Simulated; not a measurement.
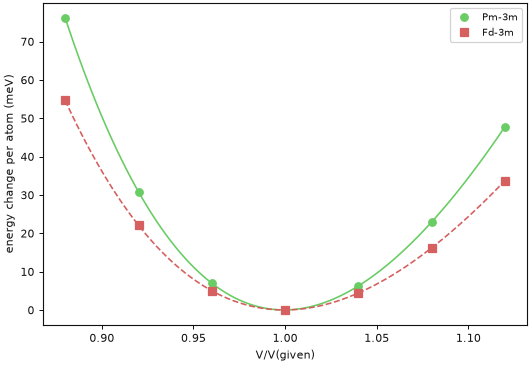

Plotted: energy change per atom against V/V(given), with one curve for each structure, for Cu. Each energy curve has its own zero, so the curves don't rank the structures.

Computed with an electronic-structure code: plane-wave DFT, scalar-relativistic PAW made under PBE with cores redone for the functional, no dispersion; the given relaxed cell is scaled uniformly, energy at zero smearing counts from the unscaled cell, pressure at the given Fermi-Dirac smearing is positive in compression. Level: revPBE, no spin polarisation.

- wave cutoff: 420 eV
- smearing width: 0.1 eV

Settings that differ: Pm-3m: k mesh 14×14×14; Fd-3m: k mesh 11×11×11; V(given) differs: Pm-3m 14.35 Å³/atom, Fd-3m 19.88 Å³/atom.

> Order the curves by fitted bulk modulus, smallest first.

Fd-3m 47.4, Pm-3m 92.3 GPa.

The computed values:

Pm-3m:
```json
{"V/V(given)": "0.88", "energy change per atom (meV)": "76.15"}
{"V/V(given)": "0.92", "energy change per atom (meV)": "30.81"}
{"V/V(given)": "0.96", "energy change per atom (meV)": "6.98"}
{"V/V(given)": "1.00", "energy change per atom (meV)": "0.00"}
{"V/V(given)": "1.04", "energy change per atom (meV)": "6.28"}
{"V/V(given)": "1.08", "energy change per atom (meV)": "22.98"}
{"V/V(given)": "1.12", "energy change per atom (meV)": "47.82"}
```

Fd-3m:
```json
{"V/V(given)": "0.88", "energy change per atom (meV)": "54.65"}
{"V/V(given)": "0.92", "energy change per atom (meV)": "22.09"}
{"V/V(given)": "0.96", "energy change per atom (meV)": "5.00"}
{"V/V(given)": "1.00", "energy change per atom (meV)": "0.00"}
{"V/V(given)": "1.04", "energy change per atom (meV)": "4.43"}
{"V/V(given)": "1.08", "energy change per atom (meV)": "16.22"}
{"V/V(given)": "1.12", "energy change per atom (meV)": "33.75"}
```

Timing: 14 timed runs behind this (revPBE equation of state) needed 0.82 to 1.8 s of wall time each (median 1.4 s), on 2 threads of Arm Neoverse V2 (where recorded). Some hosts were shared, and the program was a development build.
